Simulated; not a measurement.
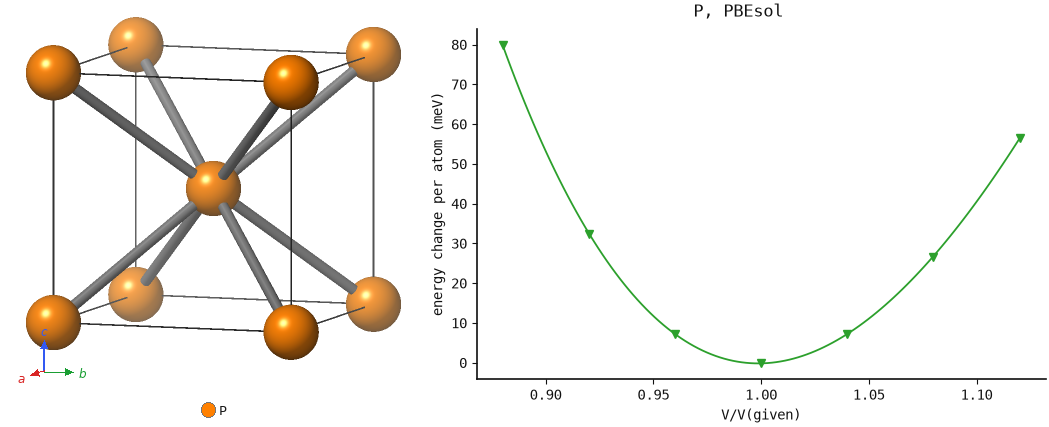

The picture above shows the energy change per atom against V/V(given) for P, space group Im-3m (No. 229). The conventional cell is drawn beside the plot.

Structure:
```yaml
crystal:
  lattice:
    - [-1.50704, 1.50704, 1.50704]
    - [1.50704, -1.50704, 1.50704]
    - [1.50704, 1.50704, -1.50704]
  atoms:
    - { symbol: P, position: [0.00000, 0.00000, 0.00000] }
```

Computed with an electronic-structure code: plane-wave DFT, scalar-relativistic PAW made under PBE with cores redone for the functional, no dispersion; the given relaxed cell is scaled uniformly, energy at zero smearing counts from the unscaled cell, pressure at the given Fermi-Dirac smearing is positive in compression. Level: PBEsol, no spin polarisation.

| setting | value |
| --- | --- |
| wave cutoff | 420 eV |
| smearing width | 0.1 eV |
| k mesh | 16×16×16 |

V(given) is 13.69 Å³/atom.

This calculation gives: equilibrium volume 13.67 Å³/atom and bulk modulus 108 GPa.

Now the level changes from PBEsol to BLYP, each curve being scaled from that level's own relaxed cell. What happens?

The equilibrium volume rises from 13.67 to 16.27 Å³/atom (+19 %) and the bulk modulus falls from 108 to 69 GPa (−36 %).

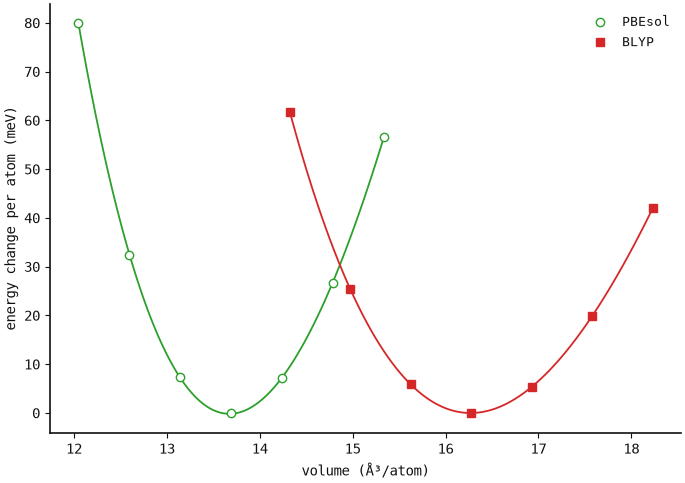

The two results together.

V0 and the bulk modulus come from third-order Birch–Murnaghan fits.

Wall times: PBEsol equation of state (7 runs), 0.54 to 1.1 s each; BLYP equation of state (7 runs), 0.74 to 1.2 s each. They ran on 2 threads (processor not recorded). This isn't a like-for-like benchmark. The program was a development build.
